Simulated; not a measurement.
**HfO₂: band-structure calculation**

System: HfO₂ (P4₂/mnm, 6 atoms in the cell).
Method: DFT, r2SCAN, plane waves, PAW, no spin polarisation.

The structure was built on a prototype by a generator. The geometry comes from this level: r2SCAN (a point of a series of strains). It belongs to a series of runs on one base structure; here: epitaxial_xy strain +1.0%. Figures and captions count atoms from 1; the log counts them from 0 in places.

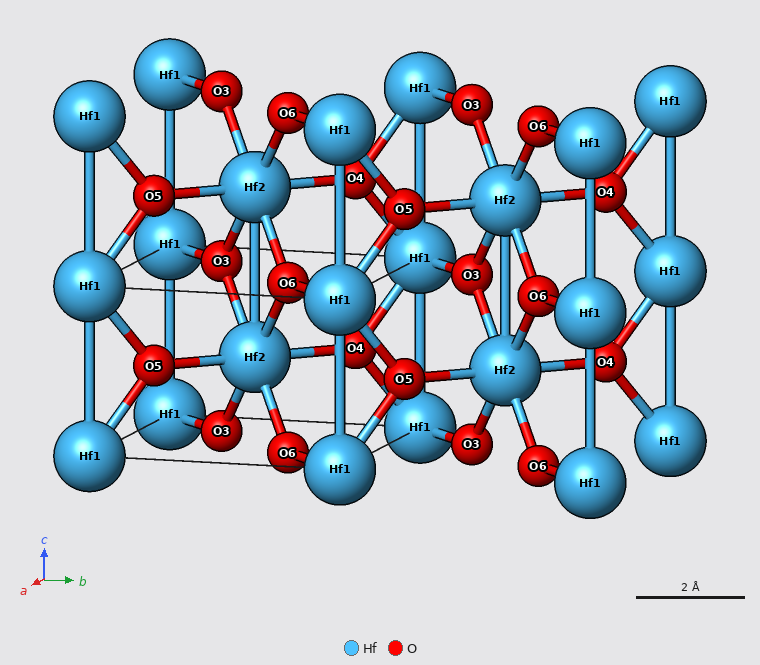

Figure 1. The structure (ball-and-stick view of the cell of the calculation, repeated 1 × 2 × 2, seen slightly off an axis; atoms are numbered from 1 in the order of the input). An atom can appear more than once, as a periodic image. Near neighbours in the periodic cell (some may lie outside the picture): Hf has 2 Hf at 3.20 Å and 6 O at 2.09 to 2.11 Å; O has 3 Hf at 2.09 to 2.11 Å.

**Input file**
```yaml
crystal:
  lattice:
    - [4.886665006, 0.0, 0.0]
    - [0.0, 4.886665006, 0.0]
    - [0.0, 0.0, 3.2007995828]
  atoms:
    - { symbol: Hf, position: [0.0, 0.0, 0.0] }
    - { symbol: Hf, position: [0.5, 0.5, 0.5] }
    - { symbol: O, position: [0.3048903323, 0.3048903323, 0.0] }
    - { symbol: O, position: [0.1951096677, 0.8048903323, 0.5] }
    - { symbol: O, position: [0.8048903323, 0.1951096677, 0.5] }
    - { symbol: O, position: [0.6951096677, 0.6951096677, 0.0] }
kpoints:
  mp_grid: { grid: [6, 6, 8] }
  band_path:
    path:
      - [0.0, 0.0, 0.0]
      - [0.0, 0.5, 0.0]
      - [0.5, 0.5, 0.0]
      - [0.0, 0.0, 0.5]
      - [0.0, 0.5, 0.5]
      - [0.5, 0.5, 0.5]
    npoints: 1
hamiltonian:
  xc: r2scan
scf:
  occupations: { method: fixed }
  n_extra_bands: 5
output:
  forces: true
  stress: true
  eigenvalues: true
  write_density: true
  write_potential: true
  elf: true
  volumetric_format: npy
```

Hardware: 2 threads of AMD EPYC (Zen 3), 144 GiB of memory available, shared host.

Run as:
```bash
dft run input.yaml --threads 2 --pin off --max-ram 20275MiB --backend cpu --events-out ev --progress --plain --runs-dir out
```

**Output**
```
scf.n_extra_bands = 5 over 38 filled bands (N_el = 76.0): the run solves 43 bands
Engine: dft, x86_64-unknown-linux-gnu
Pseudopotentials: kind: paw
Pseudopotential: Hf, paw, valence charge 26, recommended cutoff 500 eV (meta_gga), Hf.paw
Pseudopotential: O, paw, valence charge 6, recommended cutoff 500 eV (meta_gga), O.paw
Functional definition: r2SCAN
  parameter k0 = 0.174
  parameter k1 = 0.065
  parameter a1 = 4.9479
  exchange = r2scan_x(k0 = k0, k1 = k1, a1 = a1)
  correlation = r2scan_c
Crystal: 6 atoms, lattice volume = 76.433 Å³
Basis set: ecut = 500 eV, 1947 PW (Γ), exchange–correlation on 144×144×96 points (64 copies of the dense FFT grid, shifted against one another)
Bands: 43, of which v1, the nominal top of the filled ones, is band 38 counted from 1 (37 counted from 0)
Symmetry: 16 space group operations
Space group: P42/mnm (ITA 136), of the structure as read, at distance tolerance 4.2e-5 Å
k-points: 50 of 288
Non-local potential: Hf, projectors of the file, l = 0: 3, l = 1: 2, l = 2: 2, l = 3: 3
Non-local potential: O, projectors of the file, l = 0: 2, l = 1: 2, l = 2: 1
PAW form: soft (Blöchl's): semilocal exchange-correlation on the pseudo side does not see the compensation charge
PAW frozen core: Hf, regenerated for the run's functional (the file was generated under x = pbe(κ = 0.804, μ = 0.2195149727645171), c = pbe(β = 0.06672455060314922))
PAW frozen core: O, regenerated for the run's functional (the file was generated under x = pbe(κ = 0.804, μ = 0.2195149727645171), c = pbe(β = 0.06672455060314922))
PAW one-centre angular grid: Hf, 974 points (default); XC on 160 Gauss nodes
PAW one-centre angular grid: O, 302 points (default); XC on 160 Gauss nodes
Initial density: superposition of atomic densities (neutral atoms: chi_scale 0, normalization atom), corrected by the library's trained network
Initial wavefunctions: pseudopotential atomic-orbital guess
Functional: x = r2scan, c = r2scan; τ floored in thin density (d = 2e-4 eV/Å³)
SCF iter   1: F=—  HF=-33752.549715 eV  |F-HF|=—  |Δ(HF+E_count)|=         —  Δρ=1.09e-2  dr2=7.90e-2  dr2_τ=3.96e-1  ethr=1.77e-3  ⟨swp⟩=3.9  Hψ=6383  notcnv=0  defer=74
preconditioner: auto → Resta (q_TF=auto, 2.726 Å⁻¹)  ε∞=5.0  [insulator: Δε(μ)=4.614 eV  Ē_g=18.006 eV  n_scr=30 (ndim 8)  ℏωp=36.0 eV  f_vac=0.096  ε∞_Penn≈5.0]
SCF iter   2: F=—  HF=-33752.604579 eV  |F-HF|=—  |Δ(HF+E_count)|=   5.49e-2  Δρ=5.36e-3  dr2=1.69e-2  dr2_τ=3.06e-3  ethr=1.04e-4  ⟨swp⟩=2.0  Hψ=4551  notcnv=0  defer=149
SCF iter   3: F=—  HF=-33752.603577 eV  |F-HF|=—  |Δ(HF+E_count)|=   1.00e-3  Δρ=3.40e-3  dr2=4.32e-3  dr2_τ=7.78e-4  ethr=2.23e-5  ⟨swp⟩=2.0  Hψ=3500  notcnv=0  defer=150
SCF iter   4: F=—  HF=-33752.603590 eV  |F-HF|=—  |Δ(HF+E_count)|=   1.29e-5  Δρ=8.18e-4  dr2=5.40e-4  dr2_τ=9.82e-5  ethr=5.69e-6  ⟨swp⟩=2.0  Hψ=3498  notcnv=0  defer=150
SCF iter   5: F=—  HF=-33752.603571 eV  |F-HF|=—  |Δ(HF+E_count)|=   1.91e-5  Δρ=2.25e-4  dr2=2.29e-5  dr2_τ=3.28e-6  ethr=7.11e-7  ⟨swp⟩=2.0  Hψ=3959  notcnv=0  defer=150
SCF iter   6: F=—  HF=-33752.603587 eV  |F-HF|=—  |Δ(HF+E_count)|=   1.61e-5  Δρ=6.75e-5  dr2=2.96e-6  dr2_τ=4.01e-7  ethr=3.01e-8  ⟨swp⟩=2.0  Hψ=2702  notcnv=0  defer=51
SCF iter   7: F=—  HF=-33752.603587 eV  |F-HF|=—  |Δ(HF+E_count)|=   1.90e-7  Δρ=1.27e-5  dr2=1.74e-7  dr2_τ=8.93e-9  ethr=3.89e-9  ⟨swp⟩=2.0  Hψ=3632  notcnv=0  defer=51
SCF iter   8: F=-33752.603587 eV  HF=-33752.603587 eV  |F-HF|=3.67e-9  |Δ(HF+E_count)|=   2.17e-8  Δρ=2.71e-6  dr2=6.73e-9  dr2_τ=7.71e-10  ethr=1.32e-10  ⟨swp⟩=13.3  Hψ=15297  notcnv=0
SCF 1 converged in 8 iterations: F = -33752.603587 eV  dr2 = 6.73e-9
  greatest PAW one-centre occupation: 0.999 electrons in one spin orbital (limit 2), on the Hf atom at site 1 (counted from 0), in its partial waves of l = 3
```

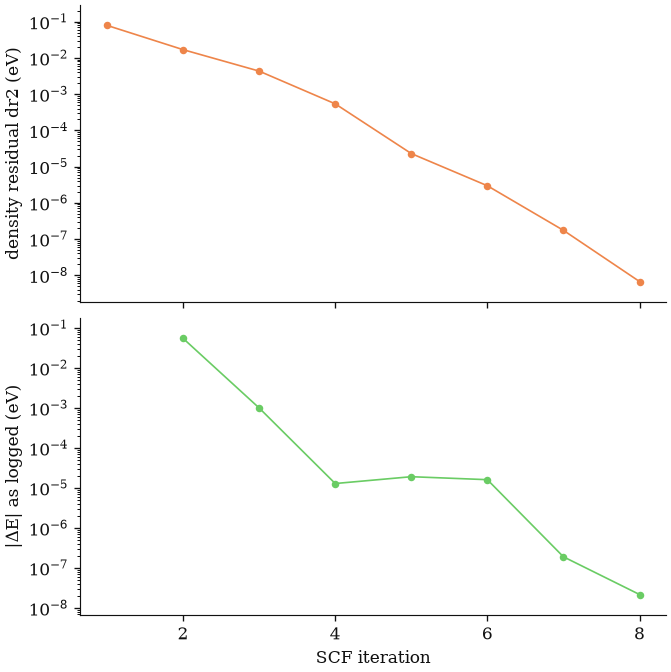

Figure 2. Convergence of the self-consistent field: density residual dr2 and size of the energy change against the SCF iteration. The residual falls at every step.

```
NSCF: frozen V_eff on 6 k-points
SCF converged after 8 iterations
Free energy (F): -33752.603587 eV
Harris-Foulkes:  -33752.603587 eV  (|F-HF|=3.67e-9)
Internal energy: -33752.603587 eV  (E = F + TS)
E sigma→0 (E₀):  -33752.603587 eV
Fermi energy:    11.758247 eV
--- Per-component energies (eV) ---
  E_band       = -203.220886
  E_kinetic    = 1544.698818
  E_local      = -13135.912871  (includes V_loc(G=0)·N_el)
  E_nonlocal   = -2304.372163
  E_hartree    = 5973.606071
  E_xc         = -860.111953
  E_vxc        = -1008.587825  (∫ρ·V_xc dr)
  E_paw        = -14543.728867  (= ΣΔE_a)
  E_vpaw       = 2697.927776  (= ΣTr[D̂ρ^β])
  E_aug_tail   = 0.004066  (compensation charges beyond the density's cutoff)
  E_vtau       = 55.805339  (kinetic-family band-sum trace: ∫τ·v_τ [+ j·A + Jᵃ·Aᵃ] dr)
  E_ewald      = -10427.301966
  E_core_change = 0.515280  (= ΣΔE_core)
  E_smearing   = -0.000000  (= −TS)
  E_closure    = 0.000000  (closes the sum)
  Σ components = -33752.603587   (vs F -33752.603587, Δ=0.00e0)
--- Forces (eV/Å), atoms counted from 1 ---
  atom   1  Hf     0.00000000    -0.00000000    -0.00000000
  atom   2  Hf    -0.00000000     0.00000000    -0.00000000
  atom   3  O     -0.00389170    -0.00389170    -0.00000000
  atom   4  O      0.00389170    -0.00389170     0.00000000
  atom   5  O     -0.00389170     0.00389170    -0.00000000
  atom   6  O      0.00389170     0.00389170     0.00000000
  max |Σ_I F_I| component: 3.04e-18 eV/Å
--- Stress (GPa, compression-positive) ---
       -3.780516       0.000000       0.000000
        0.000000      -3.780516       0.000000
        0.000000       0.000000       0.009700
  P = ⅓ Tr σ = -2.5171 GPa (-25.171 kbar)
--- Band table (eV; the first three rows and the last of 50) ---
  k-point 0: bands = ["-50.2503", "-50.2413", "-18.5219", "-18.5219", "-18.2278", "-18.2278", "-18.1002", "-18.0461", "-6.7824", "-6.0550", "-5.0091", "-5.0091", "1.3816", "1.3816", "1.3926", "1.4289", "1.4299", "1.4299", "1.4369", "1.4369", "1.4583", "1.4643", "1.4777", "1.4848", "1.5535", "1.5535", "6.3127", "6.7767", "7.5330", "8.2752", "8.2752", "9.8969", "9.8969", "10.2105", "11.1091", "11.3221", "11.3221", "11.7582", "16.2189", "16.4339", "17.4860", "17.8997", "17.8997"]
  k-point 1: bands = ["-50.2468", "-50.2384", "-18.4942", "-18.4942", "-18.2252", "-18.2252", "-18.1968", "-18.1491", "-6.6028", "-5.9243", "-5.1137", "-5.1137", "1.3867", "1.3867", "1.3988", "1.4310", "1.4322", "1.4322", "1.4375", "1.4375", "1.4554", "1.4602", "1.4743", "1.4750", "1.5414", "1.5414", "6.5716", "6.9730", "7.6974", "8.2331", "8.2331", "9.7682", "10.1022", "10.1022", "10.5726", "11.1298", "11.1298", "11.6668", "16.5388", "16.8926", "17.3678", "17.8272", "17.8272"]
  k-point 2: bands = ["-50.2381", "-50.2316", "-18.4231", "-18.4231", "-18.4210", "-18.3882", "-18.2223", "-18.2223", "-6.1617", "-5.6294", "-5.3626", "-5.3626", "1.4004", "1.4004", "1.4190", "1.4290", "1.4353", "1.4353", "1.4414", "1.4414", "1.4484", "1.4509", "1.4534", "1.4776", "1.5134", "1.5134", "7.2436", "7.4413", "8.1737", "8.2661", "8.2661", "8.8616", "9.5433", "10.4345", "10.4345", "10.6423", "10.6423", "11.3293", "17.1963", "17.1990", "17.7776", "17.8715", "17.8715"]
  k-point 49: bands = ["-50.2238", "-50.2238", "-18.7112", "-18.7112", "-18.2833", "-18.2833", "-18.2611", "-18.2611", "-5.7571", "-5.7571", "-5.3192", "-5.3192", "1.4237", "1.4237", "1.4324", "1.4324", "1.4353", "1.4353", "1.4404", "1.4404", "1.4442", "1.4442", "1.4711", "1.4711", "1.4865", "1.4865", "7.7126", "7.7126", "7.8546", "7.8546", "8.6946", "8.6946", "9.6291", "9.6291", "10.7189", "10.7189", "11.2619", "11.2619", "17.3719", "17.3719", "18.0289", "18.0289", "18.8492"]
```

**File bands.tsv**
```
# k_distance	band_0	band_1	band_2	band_3	band_4	band_5	band_6	band_7	band_8	band_9	band_10	band_11	band_12	band_13	band_14	band_15	band_16	band_17	band_18	band_19	band_20	band_21	band_22	band_23	band_24	band_25	band_26	band_27	band_28	band_29	band_30	band_31	band_32	band_33	band_34	band_35	band_36	band_37	band_38	band_39	band_40	band_41	band_42
# fermi_ev = 11.758247
# lock_threshold_ev = 1e-6
# [0, 0, 0] at k_distance = 0.000000
# [0, 0.5, 0] at k_distance = 0.642891
# [0.5, 0.5, 0] at k_distance = 1.285782
# [0, 0, 0.5] at k_distance = 2.623677
# [0, 0.5, 0.5] at k_distance = 3.266568
# [0.5, 0.5, 0.5] at k_distance = 3.909459
# levels_relative_to = fermi_ev
# free_energy_ev = -33752.603587
# largest_residual_norms_ev = 1.509e-3 1.848e-3 2.037e-4 2.001e-3 3.244e-4 1.142e-3 1.442e-4 4.018e-4 6.415e-4 8.362e-4 8.634e-4 8.985e-4 7.240e-4 1.160e-3 7.551e-4 7.761e-4 5.051e-4 7.149e-4 5.110e-4 5.736e-4 6.652e-4 5.960e-4 7.061e-4 7.522e-4 5.686e-4 7.728e-4 1.023e-3 1.357e-3 9.922e-4 1.193e-3 1.136e-3 1.416e-3 1.303e-3 1.108e-3 1.200e-3 1.306e-3 1.360e-3 4.666e-4 1.425e-3 1.568e-3 1.091e-3 1.910e-3 1.230e-3
0.000000	-62.008584	-61.999535	-30.280141	-30.280140	-29.986070	-29.986070	-29.858440	-29.804393	-18.540685	-17.813205	-16.767383	-16.767383	-10.376669	-10.376669	-10.365623	-10.329304	-10.328394	-10.328394	-10.321311	-10.321311	-10.299937	-10.293977	-10.280536	-10.273456	-10.204789	-10.204789	-5.445545	-4.981554	-4.225226	-3.483022	-3.483022	-1.861327	-1.861327	-1.547721	-0.649169	-0.436194	-0.436194	0.000000	4.460652	4.675650	5.727747	6.141470	6.141470
0.642891	-62.004042	-62.004042	-30.192888	-30.192888	-30.083420	-30.083420	-29.831358	-29.831358	-17.858005	-17.858005	-17.140739	-17.140739	-10.344217	-10.344217	-10.337100	-10.337100	-10.327699	-10.327699	-10.325762	-10.325762	-10.296827	-10.296827	-10.288116	-10.288116	-10.281522	-10.281522	-4.218106	-4.218106	-3.392745	-3.392745	-2.787254	-2.787254	-2.699774	-2.699774	-1.342604	-1.342604	-0.629325	-0.629325	5.119437	5.119437	6.718337	6.718337	6.962541
1.285782	-62.004024	-62.004024	-30.297695	-30.297695	-29.975210	-29.975210	-29.831204	-29.831204	-18.118886	-18.118886	-16.826299	-16.826299	-10.377325	-10.377325	-10.348432	-10.348432	-10.326994	-10.326994	-10.313165	-10.313165	-10.296684	-10.296684	-10.275979	-10.275979	-10.227712	-10.227712	-5.218126	-5.218126	-3.552124	-3.552124	-2.280908	-2.280908	-1.741044	-1.741044	-1.057531	-1.057531	-0.810423	-0.810423	4.670228	4.670228	6.197005	6.197005	7.122806
2.623677	-61.982115	-61.982115	-30.470775	-30.470775	-30.037873	-30.037873	-30.017100	-30.017100	-17.465167	-17.465167	-17.144624	-17.144624	-10.335988	-10.335988	-10.327670	-10.327670	-10.319885	-10.319885	-10.319543	-10.319543	-10.314370	-10.314370	-10.286822	-10.286822	-10.275051	-10.275051	-3.958942	-3.958942	-3.238742	-3.238742	-3.056858	-3.056858	-2.154314	-2.154314	-1.960742	-1.960742	-0.991552	-0.991552	6.032137	6.032137	6.495483	6.495483	6.773167
3.266568	-61.982099	-61.982099	-30.501493	-30.501493	-30.019118	-30.019118	-30.002018	-30.002018	-17.845636	-17.845636	-16.725959	-16.725959	-10.351091	-10.351091	-10.330371	-10.330371	-10.322236	-10.322236	-10.315135	-10.315135	-10.310302	-10.310302	-10.302651	-10.302651	-10.227057	-10.227057	-4.596674	-4.596674	-3.621296	-3.621296	-2.387438	-2.387438	-1.746500	-1.746500	-1.733355	-1.733355	-0.871037	-0.871037	4.695477	4.695477	6.910074	6.910074	7.363595
3.909459	-61.982082	-61.982082	-30.469471	-30.469471	-30.041540	-30.041540	-30.019357	-30.019357	-17.515366	-17.515366	-17.077410	-17.077410	-10.334591	-10.334591	-10.325834	-10.325834	-10.322922	-10.322922	-10.317840	-10.317840	-10.314078	-10.314078	-10.287161	-10.287161	-10.271746	-10.271746	-4.045666	-4.045666	-3.903644	-3.903644	-3.063634	-3.063634	-2.129150	-2.129150	-1.039322	-1.039322	-0.496298	-0.496298	5.613633	5.613633	6.270651	6.270651	7.090952
```

**File rho_z.tsv**
```
# z_ang	rho[e/angstrom^3]
# format = dft-planar-average/11
# lattice	4.886665006	0.000000000	0.000000000
# lattice	0.000000000	4.886665006	0.000000000
# lattice	0.000000000	0.000000000	3.200799583
# sites	6
# site	72	0.000000000	0.000000000	0.000000000
# site	72	2.443332503	2.443332503	1.600399791
# site	8	1.489896918	1.489896918	0.000000000
# site	8	0.953435585	3.933229421	1.600399791
# site	8	3.933229421	0.953435585	1.600399791
# site	8	3.396768088	3.396768088	0.000000000
0.000000	1.716811e0
0.133367	1.604298e0
0.266733	1.310707e0
0.400100	9.462925e-1
0.533467	6.302148e-1
0.666833	4.323958e-1
0.800200	3.673185e-1
0.933567	4.323958e-1
1.066933	6.302148e-1
1.200300	9.462925e-1
1.333666	1.310707e0
1.467033	1.604298e0
1.600400	1.716811e0
1.733766	1.604298e0
1.867133	1.310707e0
2.000500	9.462925e-1
2.133866	6.302148e-1
2.267233	4.323958e-1
2.400600	3.673185e-1
2.533966	4.323958e-1
2.667333	6.302148e-1
2.800700	9.462925e-1
2.934066	1.310707e0
3.067433	1.604298e0
```

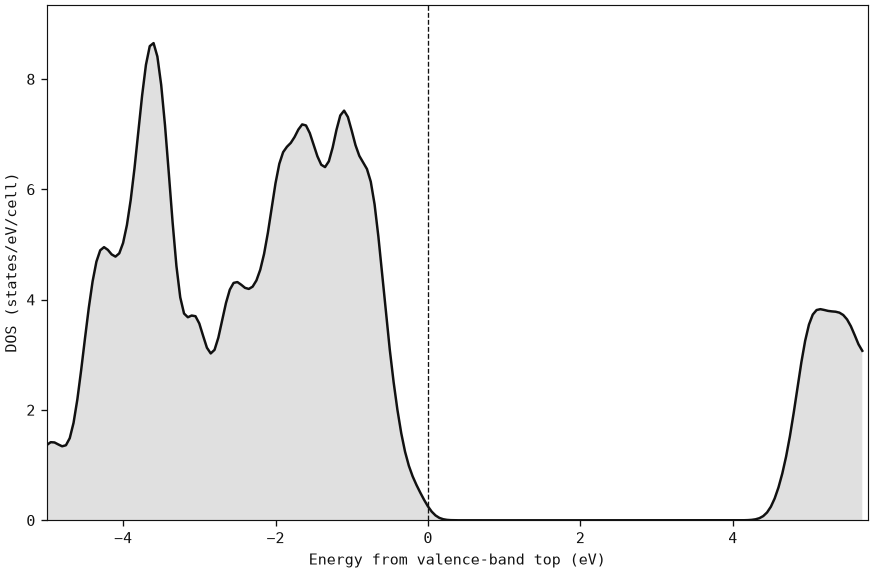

Figure 3. Density of states (the curve is built from the levels of the k mesh with Gaussians 0.3 eV wide, which also blur the band edges), with energies from the valence-band top. There is a gap of 4.46 eV on the k-point mesh. Small ripples come from the finite k-point mesh.

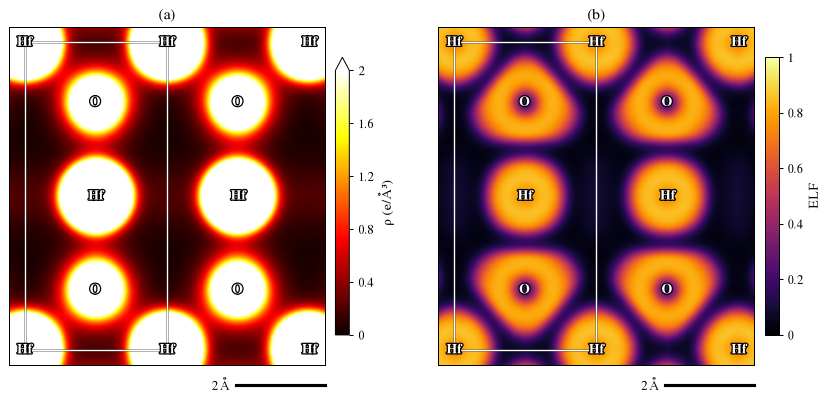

Figure 4. (a) valence charge density (pseudo); (b) electron localisation function on the (110) plane of the conventional cell. Atoms in the plane: Hf and O. Hf–O (2.09 Å): ρ at the midpoint is about 0.75 e/Å³; the ELF peaks at about 0.80 in the valence shell of O, 0.6 Å from its nucleus, and drops to about 0.15 between the two atoms. Hf–Hf (3.20 Å): ρ at the midpoint is about 0.2 e/Å³; the ELF is about 0.10 at the midpoint. Away from the nuclei the density in this plane falls to 0.05 e/Å³ at its lowest. The strong features right at Hf lie inside the PAW spheres (semicore, d or f shells) and say nothing about bonding. The plotted fields are those of the smooth pseudo-waves, so they aren't physical inside the PAW spheres.

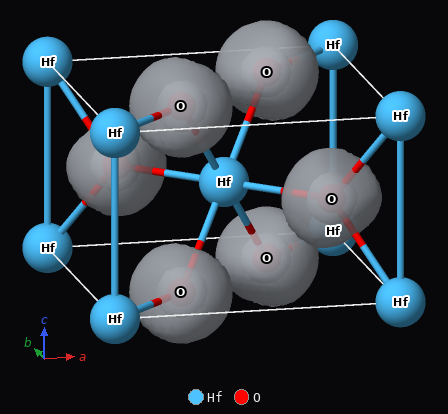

Figure 5. Isosurface of the ELF at 0.75 (grey), seen slightly off an axis. Core shells and regions of very low density are left out. Sticks mark near contacts. The outline is the cell set on symmetry axes. Values along some short contacts: Hf–O (2.09 Å): the ELF peaks at about 0.80 in the valence shell of O, 0.6 Å from its nucleus, and drops to about 0.15 between the two atoms. Hf–Hf (3.20 Å): the ELF is about 0.10 at the midpoint.

**Key numbers**

| quantity | value |
| --- | --- |
| outcome | converged |
| space group (tolerance 0.01 Å) | P4₂/mnm (136) |
| electrons treated | 76 |
| free energy | −33752.6036 eV |
| Fermi energy | 11.758 eV |
| gap on the k-point mesh | 4.46 eV |
| pressure | −2.52 GPa |
| largest force (length of the vector) | 0.006 eV/Å |
| wall time | 8.2 s (CPU time 16 s) |
| peak memory | 0.8 GiB |

**Remarks**

Spin–orbit coupling is left out, which matters for Hf.
